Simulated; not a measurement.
# Band-structure calculation of AlAs (part 2 of 2)

The same run, continued: AlAs (P6₃mc, 8 atoms in the cell); DFT, HSE06, plane waves, PAW, no spin polarisation; cutoff 420 eV, 6×6×2 k-mesh, fixed occupations. The structure was built on a prototype by a generator. The geometry comes from this level: r2SCAN.

Geometry of the input (Å; fractional positions):
```
4.0109  0.0000  0.0000
-2.0055  3.4735  0.0000
0.0000  0.0000  13.1391
Al 0.0000  0.0000  0.0001
Al 0.3333  0.6667  0.2500
Al 0.0000  0.0000  0.5001
Al 0.6667  0.3333  0.7500
As 0.0000  0.0000  0.1871
As 0.3333  0.6667  0.4378
As 0.0000  0.0000  0.6871
As 0.6667  0.3333  0.9378
```

**File bands.tsv, continued**
```
# largest_residual_norms_ev = 8.292e-5 1.004e-4 1.197e-4 9.344e-5 1.237e-4 1.509e-4 9.327e-5 9.606e-5 1.049e-4 1.053e-4 1.261e-4 1.322e-4 1.427e-4 1.251e-4 1.773e-4 1.152e-4 8.321e-5 1.131e-4 1.108e-4 1.009e-4 2.745e-4 3.045e-4 2.872e-4 3.530e-4 5.654e-4 5.794e-4 4.477e-4 7.756e-4 7.786e-4 8.023e-4 1.037e-3 1.039e-3 9.883e-4 6.549e-4 6.602e-4 6.323e-4 7.644e-4 9.514e-4 7.106e-4 9.156e-4 1.242e-3 2.091e-3
0.000000	-37.805479	-37.805473	-37.803249	-37.803249	-37.803237	-37.803237	-37.795387	-37.795385	-37.793208	-37.793208	-37.793195	-37.793195	-37.792841	-37.792841	-37.792837	-37.792837	-37.782880	-37.782880	-37.782871	-37.782871	-13.061863	-12.424157	-12.419693	-11.482051	-6.132379	-3.705631	-3.677727	-0.980666	-0.980666	-0.593607	-0.593607	-0.504756	-0.504756	-0.064293	0.000000	0.000000	2.701553	2.885022	3.215034	3.569663	4.971137	4.971137
0.904434	-37.804961	-37.804942	-37.803324	-37.803283	-37.802532	-37.802510	-37.794819	-37.794816	-37.793368	-37.793235	-37.792983	-37.792890	-37.792708	-37.792564	-37.792240	-37.792087	-37.783021	-37.783012	-37.782303	-37.782291	-11.500854	-11.219527	-11.189919	-10.864132	-6.158292	-6.071661	-5.505302	-5.385280	-3.407366	-2.967176	-2.402183	-1.794162	-1.787758	-1.757730	-1.253373	-0.943711	2.316099	2.323393	2.844627	3.277592	3.777482	4.727904
1.426609	-37.804735	-37.804712	-37.803108	-37.803108	-37.802766	-37.802766	-37.794598	-37.794598	-37.793004	-37.793004	-37.792849	-37.792849	-37.792811	-37.792803	-37.792371	-37.792371	-37.782658	-37.782653	-37.782613	-37.782613	-11.039672	-11.007251	-11.007251	-11.001887	-5.830505	-5.586329	-5.586329	-5.226301	-4.095331	-4.095331	-3.097428	-3.097428	-2.799914	-2.028399	-2.028399	-1.371071	3.551092	3.879926	3.879926	4.357717	4.357717	6.963571
2.497981	-37.805486	-37.805486	-37.803239	-37.803239	-37.803239	-37.803239	-37.795396	-37.795396	-37.793197	-37.793197	-37.793197	-37.793197	-37.792836	-37.792836	-37.792836	-37.792836	-37.782872	-37.782872	-37.782872	-37.782872	-12.892571	-12.892571	-11.810520	-11.810520	-5.419720	-5.419720	-1.535744	-1.535744	-0.864302	-0.864302	-0.864302	-0.864302	-0.176779	-0.176779	-0.176779	-0.176779	2.875913	2.875913	3.725356	3.725356	5.148548	5.148548
3.402415	-37.804953	-37.804953	-37.803307	-37.803307	-37.802524	-37.802524	-37.794819	-37.794819	-37.793310	-37.793310	-37.792935	-37.792935	-37.792651	-37.792651	-37.792155	-37.792155	-37.783020	-37.783020	-37.782301	-37.782301	-11.417624	-11.417624	-10.970155	-10.970155	-5.997909	-5.997909	-5.641460	-5.641460	-2.875264	-2.875264	-2.238745	-2.238745	-1.865649	-1.865649	-1.230298	-1.230298	2.593893	2.593893	3.352086	3.352086	3.971976	3.971976
3.924590	-37.804722	-37.804722	-37.803110	-37.803110	-37.802768	-37.802768	-37.794598	-37.794598	-37.792995	-37.792995	-37.792865	-37.792865	-37.792809	-37.792809	-37.792372	-37.792372	-37.782658	-37.782658	-37.782616	-37.782616	-11.020996	-11.020996	-11.007248	-11.007248	-5.596992	-5.596992	-5.571033	-5.571033	-3.936551	-3.936551	-3.392528	-3.392528	-2.100468	-2.100468	-1.828103	-1.828103	3.134398	3.134398	4.788160	4.788160	5.938225	5.938225
4.500833	-37.804963	-37.804945	-37.803323	-37.803283	-37.802536	-37.802514	-37.794822	-37.794819	-37.793366	-37.793233	-37.792985	-37.792889	-37.792711	-37.792567	-37.792244	-37.792091	-37.783021	-37.783009	-37.782307	-37.782295	-11.524334	-11.228679	-11.201751	-10.861474	-6.137504	-6.049674	-5.532894	-5.313893	-3.463864	-2.909069	-2.395520	-1.787810	-1.781490	-1.765496	-1.253610	-0.938065	2.304090	2.364249	2.855495	3.291174	3.784232	4.742922
```

**File rho_z.tsv**
```
# z_ang	rho[e/angstrom^3]
# format = dft-planar-average/11
# lattice	4.010905471	0.000000000	0.000000000
# lattice	-2.005452735	3.473546030	0.000000000
# lattice	0.000000000	0.000000000	13.139052521
# sites	8
# site	13	0.000000000	0.000000000	0.001195028
# site	13	-0.000000000	2.315697353	3.284994522
# site	13	0.000000000	0.000000000	6.570721289
# site	13	2.005452735	1.157848677	9.854520782
# site	33	0.000000000	0.000000000	2.458527965
# site	33	-0.000000000	2.315697353	5.751953443
# site	33	0.000000000	0.000000000	9.028054225
# site	33	2.005452735	1.157848677	12.321479704
0.000000	2.189355e-1
0.145989	1.730062e-1
0.291979	1.387689e-1
0.437968	1.148071e-1
0.583958	1.002842e-1
0.729947	9.273827e-2
0.875937	8.992281e-2
1.021926	9.112653e-2
1.167916	9.695016e-2
1.313905	1.085123e-1
1.459895	1.269619e-1
1.605884	1.545552e-1
1.751874	2.033605e-1
1.897863	3.086095e-1
2.043853	5.249030e-1
2.189842	8.635987e-1
2.335832	1.200970e0
2.481821	1.322772e0
2.627811	1.142986e0
2.773800	8.062056e-1
2.919789	5.126305e-1
3.065779	3.368086e-1
3.211768	2.454810e-1
3.357758	1.916231e-1
3.503747	1.527330e-1
3.649737	1.240726e-1
3.795726	1.053900e-1
3.941716	9.486107e-2
4.087705	8.992818e-2
4.233695	8.904419e-2
4.379684	9.229539e-2
4.525674	1.005787e-1
4.671663	1.151176e-1
4.817653	1.370851e-1
4.963642	1.715473e-1
5.109632	2.393620e-1
5.255621	3.873392e-1
5.401610	6.629166e-1
5.547600	1.025559e0
5.693589	1.292462e0
5.839579	1.277098e0
5.985568	1.000950e0
6.131558	6.638879e-1
6.277547	4.215164e-1
6.423537	2.894220e-1
6.569526	2.189355e-1
6.715516	1.730062e-1
6.861505	1.387689e-1
7.007495	1.148071e-1
7.153484	1.002842e-1
7.299474	9.273827e-2
7.445463	8.992281e-2
7.591453	9.112653e-2
7.737442	9.695016e-2
7.883432	1.085123e-1
8.029421	1.269619e-1
8.175410	1.545552e-1
8.321400	2.033605e-1
8.467389	3.086095e-1
8.613379	5.249030e-1
8.759368	8.635987e-1
8.905358	1.200970e0
9.051347	1.322772e0
9.197337	1.142986e0
9.343326	8.062056e-1
9.489316	5.126305e-1
9.635305	3.368086e-1
9.781295	2.454810e-1
9.927284	1.916231e-1
10.073274	1.527330e-1
10.219263	1.240726e-1
10.365253	1.053900e-1
10.511242	9.486107e-2
10.657231	8.992818e-2
10.803221	8.904419e-2
10.949210	9.229539e-2
11.095200	1.005787e-1
11.241189	1.151176e-1
11.387179	1.370851e-1
11.533168	1.715473e-1
11.679158	2.393620e-1
11.825147	3.873392e-1
11.971137	6.629166e-1
12.117126	1.025559e0
12.263116	1.292462e0
12.409105	1.277098e0
12.555095	1.000950e0
12.701084	6.638879e-1
12.847074	4.215164e-1
12.993063	2.894220e-1
```

**File v_z.tsv**
```
# z_ang	v_es[eV]	v_tot[eV]
# format = dft-planar-average/11
# xc	hse06
# density_cutoff_ev	1680
# datasets	Al=:simpson_from_first_knot:soft:fock:shift=0	As=:simpson_from_first_knot:soft:fock:shift=0
# lattice	4.010905471	0.000000000	0.000000000
# lattice	-2.005452735	3.473546030	0.000000000
# lattice	0.000000000	0.000000000	13.139052521
# sites	8
# site	13	0.000000000	0.000000000	0.001195028
# site	13	-0.000000000	2.315697353	3.284994522
# site	13	0.000000000	0.000000000	6.570721289
# site	13	2.005452735	1.157848677	9.854520782
# site	33	0.000000000	0.000000000	2.458527965
# site	33	-0.000000000	2.315697353	5.751953443
# site	33	0.000000000	0.000000000	9.028054225
# site	33	2.005452735	1.157848677	12.321479704
0.000000	2.126572e0	-6.377397e0
0.145989	3.124978e0	-4.928220e0
0.291979	3.876594e0	-3.641371e0
0.437968	4.533090e0	-2.399085e0
0.583958	5.395665e0	-1.023784e0
0.729947	6.511909e0	3.640047e-1
0.875937	7.657630e0	1.675908e0
1.021926	8.520510e0	2.620225e0
1.167916	8.980316e0	3.059204e0
1.313905	9.054928e0	3.022827e0
1.459895	8.656594e0	2.405824e0
1.605884	7.694050e0	1.134331e0
1.751874	6.514120e0	-4.516392e-1
1.897863	5.622755e0	-1.806767e0
2.043853	5.184909e0	-2.733344e0
2.189842	4.989655e0	-3.362624e0
2.335832	4.644443e0	-4.043305e0
2.481821	3.848325e0	-5.045211e0
2.627811	2.700863e0	-6.298275e0
2.773800	1.615340e0	-7.465451e0
2.919789	9.821396e-1	-8.095637e0
3.065779	1.006822e0	-7.919800e0
3.211768	1.678330e0	-6.977315e0
3.357758	2.682115e0	-5.586599e0
3.503747	3.548484e0	-4.217032e0
3.649737	4.189178e0	-3.012396e0
3.795726	4.918181e0	-1.697398e0
3.941716	5.915631e0	-2.930505e-1
4.087705	7.087944e0	1.099430e0
4.233695	8.122002e0	2.273960e0
4.379684	8.788608e0	2.903612e0
4.525674	9.061424e0	3.081872e0
4.671663	8.938460e0	2.840775e0
4.817653	8.272347e0	1.944283e0
4.963642	7.139669e0	4.447864e-1
5.109632	6.032758e0	-1.121000e0
5.255621	5.342937e0	-2.304119e0
5.401610	5.049258e0	-3.079068e0
5.547600	4.832647e0	-3.689128e0
5.693589	4.297472e0	-4.506657e0
5.839579	3.309540e0	-5.645264e0
5.985568	2.149928e0	-6.904595e0
6.131558	1.248978e0	-7.863893e0
6.277547	9.083765e-1	-8.133852e0
6.423537	1.245056e0	-7.581633e0
6.569526	2.126572e0	-6.377397e0
6.715516	3.124978e0	-4.928220e0
6.861505	3.876594e0	-3.641371e0
7.007495	4.533090e0	-2.399085e0
7.153484	5.395665e0	-1.023784e0
7.299474	6.511909e0	3.640047e-1
7.445463	7.657630e0	1.675908e0
7.591453	8.520510e0	2.620225e0
7.737442	8.980316e0	3.059204e0
7.883432	9.054928e0	3.022827e0
8.029421	8.656594e0	2.405824e0
8.175410	7.694050e0	1.134331e0
8.321400	6.514120e0	-4.516392e-1
8.467389	5.622755e0	-1.806767e0
8.613379	5.184909e0	-2.733344e0
8.759368	4.989655e0	-3.362624e0
8.905358	4.644443e0	-4.043305e0
9.051347	3.848325e0	-5.045211e0
9.197337	2.700863e0	-6.298275e0
9.343326	1.615340e0	-7.465451e0
9.489316	9.821396e-1	-8.095637e0
9.635305	1.006822e0	-7.919800e0
9.781295	1.678330e0	-6.977315e0
9.927284	2.682115e0	-5.586599e0
10.073274	3.548484e0	-4.217032e0
10.219263	4.189178e0	-3.012396e0
10.365253	4.918181e0	-1.697398e0
10.511242	5.915631e0	-2.930505e-1
10.657231	7.087944e0	1.099430e0
10.803221	8.122002e0	2.273960e0
10.949210	8.788608e0	2.903612e0
11.095200	9.061424e0	3.081872e0
11.241189	8.938460e0	2.840775e0
11.387179	8.272347e0	1.944283e0
11.533168	7.139669e0	4.447864e-1
11.679158	6.032758e0	-1.121000e0
11.825147	5.342937e0	-2.304119e0
11.971137	5.049258e0	-3.079068e0
12.117126	4.832647e0	-3.689128e0
12.263116	4.297472e0	-4.506657e0
12.409105	3.309540e0	-5.645264e0
12.555095	2.149928e0	-6.904595e0
12.701084	1.248978e0	-7.863893e0
12.847074	9.083765e-1	-8.133852e0
12.993063	1.245056e0	-7.581633e0
```

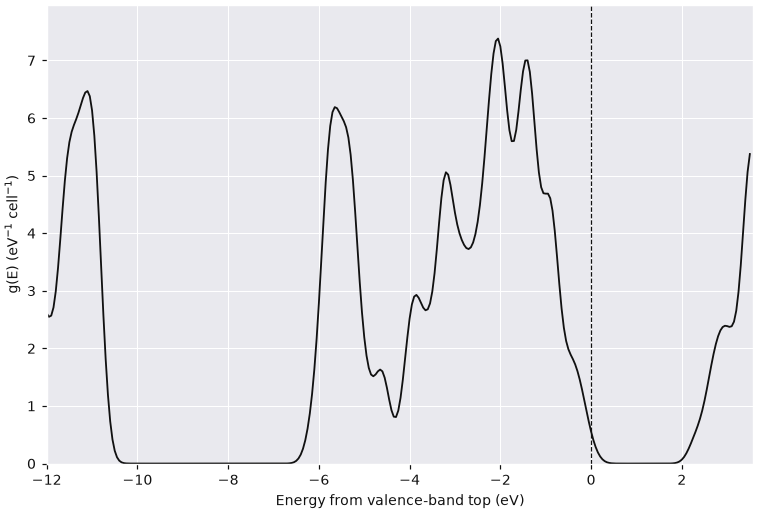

Figure 1. Density of states (the curve is built from the levels of the k mesh with Gaussians 0.4 eV wide, which also blur the band edges), with energies from the valence-band top. There is a gap of 2.32 eV on the k-point mesh. Small ripples come from the finite k-point mesh.

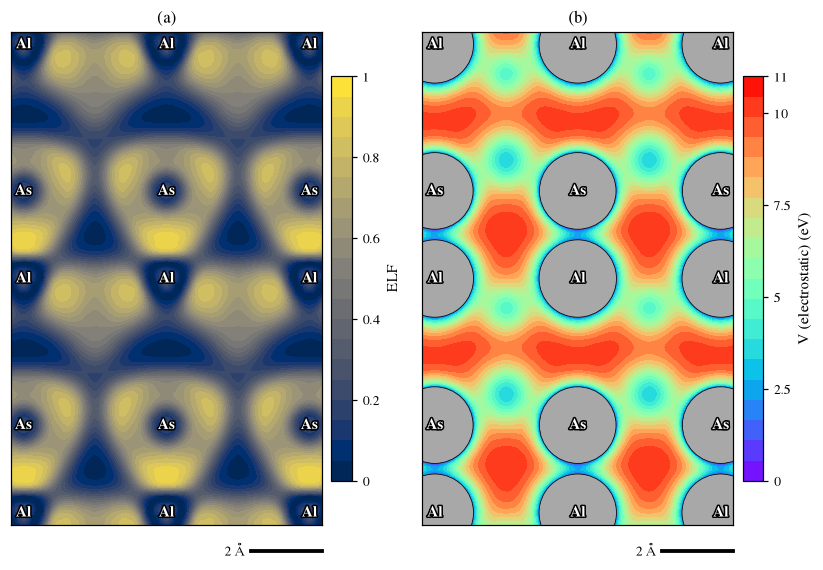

Figure 2. (a) ELF; (b) electrostatic potential energy of an electron on the (100) plane of the conventional cell. Grey discs, where drawn, cover atomic cores. Al–As (2.46 Å): the ELF peaks at about 0.95 between the atoms (a shared electron pair). Outside the cores the potential energy rises away from the atoms and is highest about 2.3 Å from the nearest atoms; outside the discs it spans about 10 eV, and its zero is arbitrary. In a PAW calculation such maps are meaningful between the atoms, not at the nuclei.

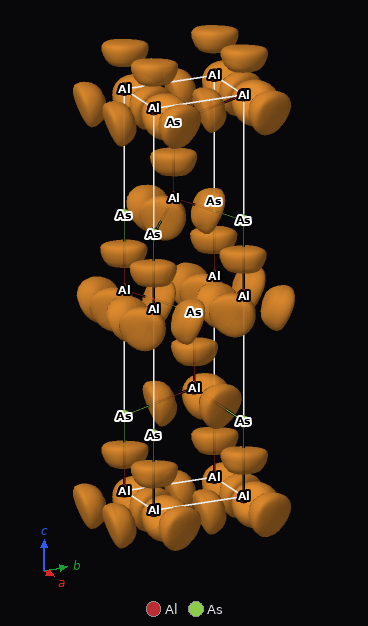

Figure 3. Isosurface of the electron localisation function at 0.75 (orange), seen slightly off an axis. Only the valence region is drawn (cores and ρ < 0.01 e/Å³ removed). Sticks mark near contacts. The outline is the cell set on symmetry axes. The ELF exceeds this value in 16 regions between bonded Al–As atoms (shared pairs), counted in one cell of 8 atoms. Along the contacts the grid gives the following.

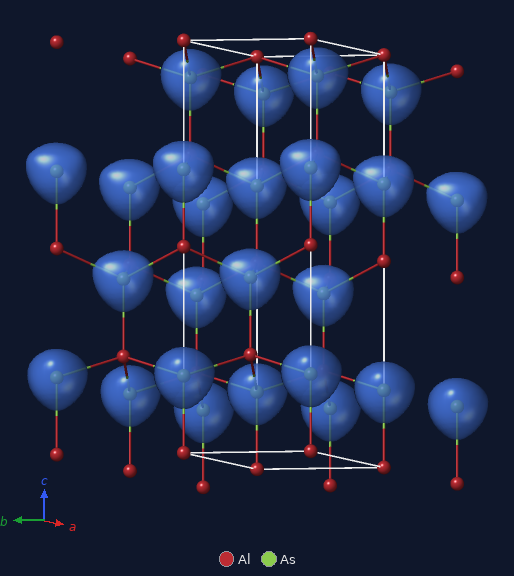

Figure 4. Isosurface of the valence pseudo-density at 0.6 e/Å³ (blue), seen at an oblique angle. Sticks mark near contacts. The outline is the cell set on symmetry axes. At this value the density breaks into separate islands; it holds about 65 % of the electrons treated as valence. It is pinched off along the Al–As (2.46 Å) contacts. On the grid the lowest density along these lines, outside the cores, is 0.36 e/Å³ (Al–As, 2.46 Å).

Time and hardware: the HSE06 single point behind this (8 atoms in its input) took 69 s of wall time on one NVIDIA H100 GPU, with 2 threads of AMD EPYC 7R13 (Zen 3). The host was shared, and the program was a development build.
